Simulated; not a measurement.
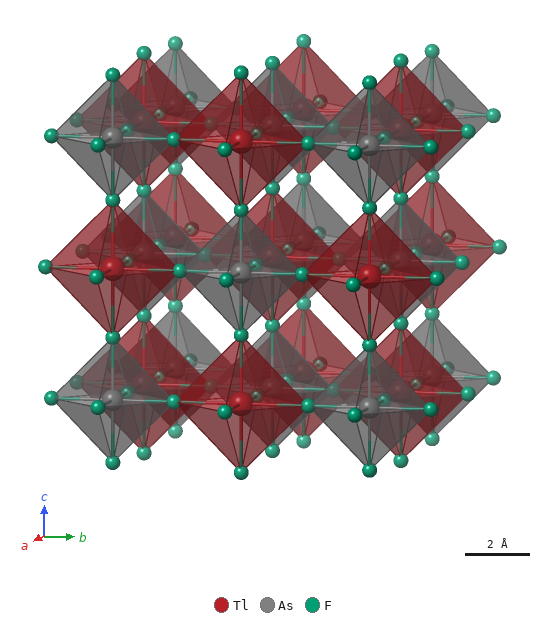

Fig. 1: The input geometry (polyhedral view of the cell 4 times as large as that of the calculation, set on its symmetry axes, seen slightly off an axis; polyhedra are completed across the faces of the cell). An atom can appear more than once, as a periodic image.

Band-structure calculation, with input and output: TlAsF6

The run: band-structure calculation of TlAsF6 (Fm-3m, 8 atoms in the cell). Method and program: DFT, r2SCAN+rVV10, plane waves, PAW, no spin polarisation.

The structure was built on a prototype by a generator; it need not be a known phase. The geometry comes from this level: r2scan-rvv10.

### The input
```yaml
crystal:
  lattice:
    - [0.0, 4.1848683639, 4.1848683639]
    - [4.1848683639, 0.0, 4.1848683639]
    - [4.1848683639, 4.1848683639, 0.0]
  atoms:
    - { symbol: Tl, position: [0.5, 0.5, 0.5] }
    - { symbol: As, position: [0.0, 0.0, 0.0] }
    - { symbol: F, position: [0.7616131256, 0.2383868744, 0.2383868744] }
    - { symbol: F, position: [0.2383868744, 0.7616131256, 0.7616131256] }
    - { symbol: F, position: [0.2383868744, 0.7616131256, 0.2383868744] }
    - { symbol: F, position: [0.7616131256, 0.2383868744, 0.7616131256] }
    - { symbol: F, position: [0.2383868744, 0.2383868744, 0.7616131256] }
    - { symbol: F, position: [0.7616131256, 0.7616131256, 0.2383868744] }
kpoints:
  mp_grid: { grid: [6, 6, 6] }
  band_path:
    path:
      - [0.0, 0.0, 0.0]
      - [0.5, 0.0, 0.5]
      - [0.625, 0.25, 0.625]
      - [0.375, 0.375, 0.75]
      - [0.5, 0.5, 0.5]
      - [0.5, 0.25, 0.75]
    npoints: 1
hamiltonian:
  xc: r2scan
  dispersion: rvv10
scf:
  occupations: { method: fermi_dirac, width: 0.03 }
  n_extra_bands: 6
output:
  forces: true
  stress: true
  eigenvalues: true
```

Command:
```bash
dft run input.yaml --threads 4 --pin off --max-ram 4608MiB --backend cpu --events-out ev --progress --plain --runs-dir out
```

### Log
```
scf.n_extra_bands = 6 over 35 filled bands (N_el = 70.0): the run solves 41 bands
Engine: dft, aarch64-unknown-linux-gnu
Pseudopotentials: kind: paw
Pseudopotential: Tl, paw, valence charge 13, recommended cutoff 500 eV (meta_gga), Tl.paw
Pseudopotential: As, paw, valence charge 15, recommended cutoff 500 eV (meta_gga), As.paw
Pseudopotential: F, paw, valence charge 7, recommended cutoff 500 eV (meta_gga), F.paw
Functional definition: r2SCAN+rVV10
  parameter k0 = 0.174
  parameter k1 = 0.065
  parameter a1 = 4.9479
  exchange = r2scan_x(k0 = k0, k1 = k1, a1 = a1)
  correlation = r2scan_c + rvv10(11.95, 0.0093)
Crystal: 8 atoms, lattice volume = 146.580 Å³
Basis set: ecut = 500 eV, 3719 PW (Γ), exchange–correlation on 200×200×200 points (64 copies of the dense FFT grid, shifted against one another)
Bands: 41, of which v1, the nominal top of the filled ones, is band 35 counted from 1 (34 counted from 0)
Symmetry: 48 space group operations
Space group: Fm-3m (ITA 225), of the structure as read, at distance tolerance 5.3e-5 Å
k-points: 16 of 216
Non-local potential: Tl, projectors of the file, l = 0: 2, l = 1: 2, l = 2: 2, l = 3: 1
Non-local potential: As, projectors of the file, l = 0: 2, l = 1: 2, l = 2: 3, l = 3: 1
Non-local potential: F, projectors of the file, l = 0: 2, l = 1: 2, l = 2: 1
PAW form: soft (Blöchl's): semilocal exchange-correlation on the pseudo side does not see the compensation charge
rVV10 density: all electrons in the spheres
PAW frozen core: Tl, regenerated for the run's functional (the file was generated under x = pbe(κ = 0.804, μ = 0.2195149727645171), c = pbe(β = 0.06672455060314922))
PAW frozen core: As, regenerated for the run's functional (the file was generated under x = pbe(κ = 0.804, μ = 0.2195149727645171), c = pbe(β = 0.06672455060314922))
PAW frozen core: F, regenerated for the run's functional (the file was generated under x = pbe(κ = 0.804, μ = 0.2195149727645171), c = pbe(β = 0.06672455060314922))
PAW one-centre angular grid: Tl, 590 points (default); XC on 160 Gauss nodes
PAW one-centre angular grid: As, 590 points (default); XC on 160 Gauss nodes
PAW one-centre angular grid: F, 302 points (default); XC on 160 Gauss nodes
Initial density: superposition of atomic densities (neutral atoms: chi_scale 0, normalization atom), corrected by the library's trained network
Initial wavefunctions: pseudopotential atomic-orbital guess
Functional: x = r2scan, c = r2scan + rvv10(b = 11.95, C = 0.0093); τ floored in thin density (d = 2e-4 eV/Å³)
SCF iter   1: F=—  HF=-21173.210122 eV  |F-HF|=—  |Δ(HF+E_count)|=         —  Δρ=1.13e-2  dr2=1.40e-1  dr2_τ=2.23e-1  ethr=1.77e-3  ⟨swp⟩=6.1  Hψ=2648  notcnv=0
preconditioner: auto → Resta (q_TF=auto, 2.412 Å⁻¹)  ε∞=3.3  [insulator: Δε(μ)=0.870 eV  Ē_g=15.801 eV  σ=0.030 eV  W_gap=1.00  n_scr=26 (ndim 8)  ℏωp=23.8 eV  f_vac=0.332  D(μ)=0.00/eV (n_scr^D=0)  ε∞_Penn≈3.3]
SCF iter   2: F=—  HF=-21173.276146 eV  |F-HF|=—  |Δ(HF+E_count)|=   6.60e-2  Δρ=5.34e-3  dr2=1.79e-2  dr2_τ=3.14e-3  ethr=2.00e-4  ⟨swp⟩=2.6  Hψ=1301  notcnv=0  defer=21
SCF iter   3: F=—  HF=-21173.276179 eV  |F-HF|=—  |Δ(HF+E_count)|=   3.38e-5  Δρ=1.81e-3  dr2=3.44e-3  dr2_τ=3.43e-4  ethr=2.55e-5  ⟨swp⟩=2.0  Hψ=710  notcnv=0  defer=21
SCF iter   4: F=—  HF=-21173.275799 eV  |F-HF|=—  |Δ(HF+E_count)|=   3.80e-4  Δρ=3.78e-4  dr2=9.10e-5  dr2_τ=2.23e-5  ethr=4.91e-6  ⟨swp⟩=2.0  Hψ=986  notcnv=0  defer=21
SCF iter   5: F=—  HF=-21173.275957 eV  |F-HF|=—  |Δ(HF+E_count)|=   1.58e-4  Δρ=8.58e-5  dr2=9.65e-6  dr2_τ=1.24e-6  ethr=1.30e-7  ⟨swp⟩=2.0  Hψ=1195  notcnv=0  defer=21
SCF iter   6: F=—  HF=-21173.275971 eV  |F-HF|=—  |Δ(HF+E_count)|=   1.41e-5  Δρ=2.47e-5  dr2=1.52e-6  dr2_τ=1.13e-7  ethr=1.38e-8  ⟨swp⟩=2.0  Hψ=1192  notcnv=0  defer=21
SCF iter   7: F=—  HF=-21173.275974 eV  |F-HF|=—  |Δ(HF+E_count)|=   2.59e-6  Δρ=9.17e-6  dr2=2.80e-7  dr2_τ=1.35e-8  ethr=2.17e-9  ⟨swp⟩=2.0  Hψ=1193  notcnv=0  defer=21
SCF iter   8: F=-21173.275975 eV  HF=-21173.275975 eV  |F-HF|=1.56e-7  |Δ(HF+E_count)|=   1.35e-6  Δρ=3.54e-6  dr2=2.80e-8  dr2_τ=1.17e-9  ethr=1.43e-10  ⟨swp⟩=10.1  Hψ=2584  notcnv=0
SCF 1 converged in 8 iterations: F = -21173.275975 eV  dr2 = 2.80e-8
  greatest PAW one-centre occupation: 1.000 electrons in one spin orbital (limit 2), on the As atom at site 1 (counted from 0), in its partial waves of l = 2
NSCF: frozen V_eff on 6 k-points
SCF converged after 8 iterations
Free energy (F): -21173.275975 eV
Harris-Foulkes:  -21173.275975 eV  (|F-HF|=1.56e-7)
Internal energy: -21173.275975 eV  (E = F + TS)
E sigma→0 (E₀):  -21173.275975 eV
Entropy (-TS):   -0.000000 eV (-0.000 meV/atom)
Fermi energy:    2.314729 eV
--- Per-component energies (eV) ---
  E_band       = -820.255215
  E_kinetic    = 1686.597093
  E_local      = -8438.861213  (includes V_loc(G=0)·N_el)
  E_nonlocal   = 88.526614
  E_hartree    = 3597.240456
  E_xc         = -750.614783
  E_vxc        = -922.746559  (∫ρ·V_xc dr)
  E_paw        = -13270.850180  (= ΣΔE_a)
  E_vpaw       = -495.887865  (= ΣTr[D̂ρ^β])
  E_aug_tail   = 0.003909  (compensation charges beyond the density's cutoff)
  E_vtau       = 67.635800  (kinetic-family band-sum trace: ∫τ·v_τ [+ j·A + Jᵃ·Aᵃ] dr)
  E_ewald      = -4084.711875
  E_core_change = -0.605996  (= ΣΔE_core)
  E_smearing   = -0.000000  (= −TS)
  E_closure    = -0.000000  (closes the sum)
  Σ components = -21173.275975   (vs F -21173.275975, Δ=0.00e0)
--- Forces (eV/Å), atoms counted from 1 ---
  atom   1  Tl     0.00000000    -0.00000000    -0.00000000
  atom   2  As     0.00000000    -0.00000000    -0.00000000
  atom   3  F      0.00673603    -0.00000000     0.00000000
  atom   4  F     -0.00673603     0.00000000    -0.00000000
  atom   5  F      0.00000000     0.00673603    -0.00000000
  atom   6  F     -0.00000000    -0.00673603    -0.00000000
  atom   7  F      0.00000000    -0.00000000     0.00673603
  atom   8  F      0.00000000    -0.00000000    -0.00673603
  max |Σ_I F_I| component: 1.04e-17 eV/Å
--- Stress (GPa, compression-positive) ---
       -0.006073       0.000000      -0.000000
       -0.000000      -0.006073       0.000000
        0.000000      -0.000000      -0.006073
  P = ⅓ Tr σ = -0.0061 GPa (-0.061 kbar)
--- Band table (eV; the first three rows and the last of 16) ---
  k-point 0: bands = ["-35.5395", "-35.5395", "-35.5052", "-35.5052", "-35.5052", "-22.9173", "-22.3036", "-22.3036", "-22.3036", "-22.1195", "-22.1195", "-9.7822", "-9.1916", "-9.1916", "-8.9408", "-8.9408", "-8.9408", "-5.1404", "-5.1404", "-5.1404", "-2.6371", "-2.6371", "-2.6371", "-1.9003", "-1.9003", "-1.9003", "-1.8826", "-1.8826", "-1.8191", "-1.8191", "-1.8191", "-1.7344", "-1.3265", "-1.3265", "-1.3265", "5.4845", "7.1245", "7.1245", "7.1245", "8.6812", "10.9084"]
  k-point 1: bands = ["-35.5395", "-35.5395", "-35.5052", "-35.5052", "-35.5052", "-22.8893", "-22.3370", "-22.3120", "-22.3120", "-22.1106", "-22.1106", "-9.6730", "-9.2304", "-9.2304", "-8.9400", "-8.9390", "-8.9390", "-5.4838", "-4.9349", "-4.9349", "-2.6557", "-2.6211", "-2.6211", "-2.2436", "-2.1696", "-2.1696", "-1.8528", "-1.8528", "-1.8057", "-1.8057", "-1.7899", "-1.3816", "-1.3816", "-1.3584", "-0.9074", "4.7816", "7.3773", "7.3773", "7.6530", "8.8161", "10.8356"]
  k-point 2: bands = ["-35.5395", "-35.5395", "-35.5052", "-35.5052", "-35.5052", "-22.8200", "-22.4169", "-22.3270", "-22.3270", "-22.0947", "-22.0947", "-9.4188", "-9.3036", "-9.3036", "-8.9384", "-8.9352", "-8.9352", "-6.1113", "-4.3821", "-4.3821", "-2.8360", "-2.8360", "-2.7091", "-2.5342", "-2.5342", "-2.3539", "-1.9160", "-1.9160", "-1.7219", "-1.7219", "-1.7123", "-1.4887", "-1.4887", "-1.4414", "0.2899", "3.5614", "7.9396", "7.9396", "8.4494", "9.0502", "10.5199"]
  k-point 15: bands = ["-35.5395", "-35.5395", "-35.5052", "-35.5052", "-35.5052", "-22.7908", "-22.3830", "-22.3111", "-22.3089", "-22.1939", "-22.1021", "-10.2540", "-9.2631", "-8.9389", "-8.9315", "-8.9277", "-7.7772", "-5.8057", "-4.9776", "-4.9164", "-3.7656", "-2.6648", "-2.6056", "-2.6009", "-2.2662", "-2.2118", "-2.1951", "-1.9560", "-1.8464", "-1.8369", "-1.8007", "-1.5969", "-1.5631", "-1.4154", "1.8882", "3.7053", "7.4899", "7.5436", "8.2643", "9.9457", "10.3431"]
```

### File bands.tsv
```
# k_distance	band_0	band_1	band_2	band_3	band_4	band_5	band_6	band_7	band_8	band_9	band_10	band_11	band_12	band_13	band_14	band_15	band_16	band_17	band_18	band_19	band_20	band_21	band_22	band_23	band_24	band_25	band_26	band_27	band_28	band_29	band_30	band_31	band_32	band_33	band_34	band_35	band_36	band_37	band_38	band_39	band_40
# fermi_ev = 2.314729
# lock_threshold_ev = 1e-6
# [0, 0, 0] at k_distance = 0.000000
# [0.5, 0, 0.5] at k_distance = 0.750703
# [0.625, 0.25, 0.625] at k_distance = 1.016116
# [0.375, 0.375, 0.75] at k_distance = 1.475826
# [0.5, 0.5, 0.5] at k_distance = 1.935536
# [0.5, 0.25, 0.75] at k_distance = 2.466363
# levels_relative_to = fermi_ev
# free_energy_ev = -21173.275975
# largest_residual_norms_ev = 3.502e-4 3.521e-4 3.046e-4 4.144e-4 3.608e-4 2.283e-4 2.931e-4 2.526e-4 2.801e-4 2.774e-4 3.481e-4 4.767e-4 2.967e-4 5.660e-4 3.412e-4 3.300e-4 4.376e-4 4.943e-4 8.253e-4 9.241e-4 8.164e-4 6.917e-4 7.499e-4 7.456e-4 8.289e-4 6.339e-4 7.168e-4 1.026e-3 6.197e-4 6.319e-4 7.301e-4 6.070e-4 6.454e-4 7.448e-4 9.857e-4 1.584e-3 5.689e-4 6.352e-4 5.572e-4 2.360e-3 2.873e-3
0.000000	-37.854259	-37.854259	-37.819935	-37.819935	-37.819935	-25.232045	-24.618307	-24.618307	-24.618307	-24.434244	-24.434244	-12.096974	-11.506320	-11.506320	-11.255516	-11.255516	-11.255516	-7.455123	-7.455123	-7.455123	-4.951845	-4.951845	-4.951845	-4.214982	-4.214982	-4.214982	-4.197307	-4.197307	-4.133850	-4.133850	-4.133850	-4.049098	-3.641187	-3.641187	-3.641187	3.169783	4.809782	4.809782	4.809782	6.366452	8.593640
0.750703	-37.854277	-37.854252	-37.819930	-37.819930	-37.819929	-25.122464	-24.626908	-24.622552	-24.622552	-24.552093	-24.431411	-12.680076	-11.507465	-11.257134	-11.242408	-11.242408	-9.946686	-7.460696	-7.324696	-7.324696	-7.202728	-4.983294	-4.821682	-4.580954	-4.580954	-4.516625	-4.516625	-4.218476	-4.199646	-4.168605	-4.168605	-3.911587	-3.911587	-3.644674	-0.520626	1.968562	5.137831	5.137831	5.245679	7.484305	8.400262
1.016116	-37.854274	-37.854256	-37.819933	-37.819932	-37.819931	-25.102742	-24.707346	-24.636770	-24.625654	-24.489566	-24.415699	-12.525029	-11.582599	-11.253616	-11.245243	-11.243989	-10.210250	-8.270711	-7.235937	-6.891143	-6.171054	-4.983171	-4.965547	-4.916674	-4.677789	-4.478118	-4.415513	-4.245979	-4.231793	-4.158793	-4.055903	-3.918171	-3.877301	-3.732884	-0.469393	1.229891	5.222286	5.545536	5.801976	7.649078	7.790132
1.475826	-37.854274	-37.854256	-37.819933	-37.819932	-37.819931	-25.102742	-24.707346	-24.636770	-24.625654	-24.489566	-24.415699	-12.525029	-11.582599	-11.253616	-11.245243	-11.243989	-10.210250	-8.270711	-7.235937	-6.891143	-6.171054	-4.983171	-4.965547	-4.916674	-4.677789	-4.478118	-4.415513	-4.245979	-4.231793	-4.158793	-4.055903	-3.918171	-3.877301	-3.732884	-0.469393	1.229891	5.222286	5.545536	5.801976	7.649078	7.790132
1.935536	-37.854261	-37.854261	-37.819935	-37.819935	-37.819932	-25.087069	-24.784676	-24.648482	-24.648482	-24.402175	-24.402175	-11.652964	-11.652964	-11.579459	-11.252535	-11.247970	-11.247970	-8.735828	-5.981585	-5.981585	-5.889449	-5.889449	-5.052354	-4.835506	-4.835506	-4.685729	-4.267661	-4.267661	-3.958293	-3.932278	-3.932278	-3.914770	-3.914770	-3.827591	-1.178306	0.392654	5.959493	5.959493	6.684406	6.738425	7.908530
2.466363	-37.854272	-37.854256	-37.819930	-37.819930	-37.819929	-25.099305	-24.716109	-24.624735	-24.624735	-24.502034	-24.411299	-12.525367	-11.608198	-11.249941	-11.249941	-11.242406	-10.140109	-8.201398	-7.261109	-7.261109	-5.486432	-5.377914	-4.959389	-4.959389	-4.580910	-4.511517	-4.511517	-4.274315	-4.144465	-4.144465	-4.112176	-3.911641	-3.811759	-3.811759	-0.385890	1.216046	5.205487	5.205487	6.247943	7.804711	7.804711
```

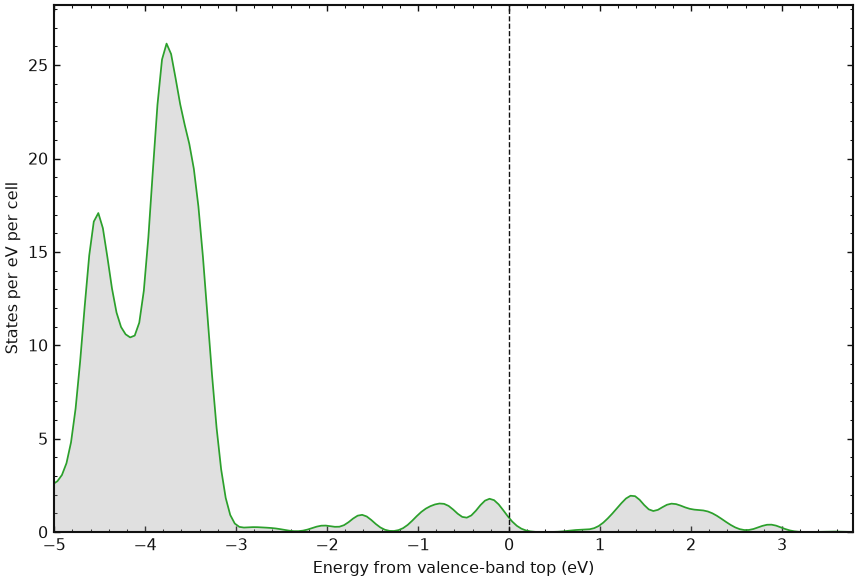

Fig. 2: Density of states (the curve is built from the levels of the k mesh with Gaussians 0.3 eV wide, which also blur the band edges), with energies from the valence-band top. There is a gap of 0.82 eV on the k-point mesh. Small ripples come from the finite k-point mesh.

### Key numbers

```csv
quantity,value
outcome,converged
space group (tolerance 0.01 Å),Fm-3m (225)
electrons treated,70
free energy,−21173.2760 eV
Fermi energy,2.315 eV
band gap,0.78 eV
pressure,−0.01 GPa
largest force (length of the vector),0.007 eV/Å
hardware,"4 threads of Arm Neoverse V2, 112 GiB of memory available, shared host"
wall time,6.9 s (CPU time 26 s)
peak memory,1.1 GiB
```

### Notes

Spin–orbit coupling is left out, which matters for Tl.
